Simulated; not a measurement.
# KCl: what the fields show

```
K Cl
1.0
     3.50728   -3.50728    0.00000
     3.50728    3.50728    0.00000
     0.00000    0.00000    6.94442
K Cl
2 2
Direct
  0.00000 0.00000 0.00000
  0.50000 0.50000 0.50000
  0.00000 0.50000 0.25000
  0.50000 0.00000 0.75000
```

Space group I-4m2; started from the zincblende prototype, which need not be the ambient phase; changed on purpose from its base cell (uniaxial z strain -1.0%).

The calculation used DFT, PBE, plane waves, PAW.

In a PAW calculation such maps are meaningful between the atoms, not at the nuclei.

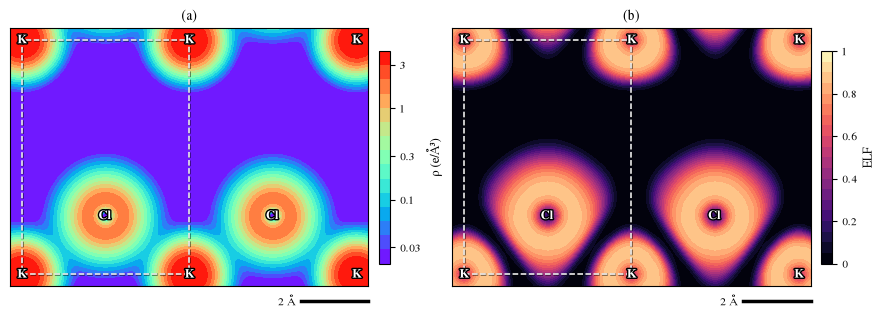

Figure 1. (a) valence charge density (pseudo); (b) ELF on the (100) plane of the conventional cell.

**Interpret the plot.**

- Atoms in the plane: K and Cl.
- K–Cl (3.03 Å): ρ is about 0.12 e/Å³ halfway; the ELF peaks at about 0.90 in the valence shell of Cl, 0.8 Å from its nucleus, and drops to about 0.05 between the two atoms; a largely ionic contact.
- The density dies away to nearly zero in the voids.
- The features right at K lie inside the PAW spheres, where the map follows smoothed inner orbitals and isn't to be read closely.

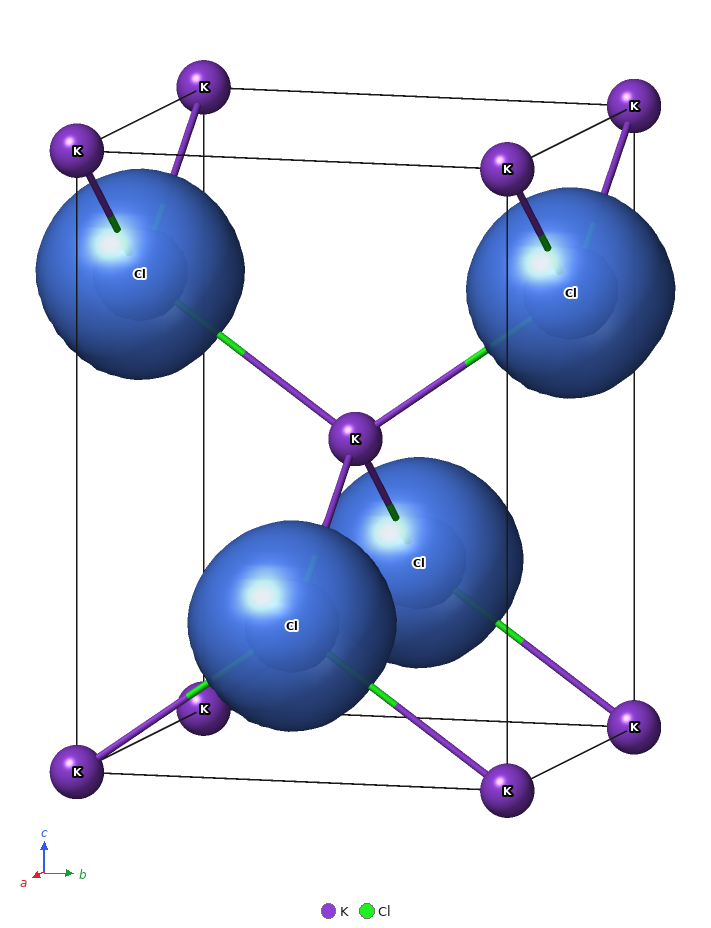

Figure 2. Isosurface of the electron localisation function at 0.8 (blue), seen slightly off an axis. Only the valence region is drawn (cores and ρ < 0.01 e/Å³ removed). Sticks mark near contacts.

**Describe the localisation domains.**

The ELF exceeds this value in two regions wrapped around Cl (the valence shell of each), counted in one cell of 4 atoms. Regions shared between cells count once.

**Metal or insulator at this level of theory?**

It is gapped, with a Kohn–Sham gap of 4.8 eV on the k-point mesh (the band edges may lie off the mesh, which would make the gap smaller).

Run time: the PBE single point behind this (2 atoms in its input) needed 1.4 s (wall time) on 4 threads of Arm Neoverse V1, with a peak memory of 0.36 GiB. Command: `dft run input.yaml --threads 4 --pin off --max-ram 4608MiB --backend cpu --events-out ev --progress --plain --runs-dir out`. The host was shared, so the time is rough. The program was a development build.
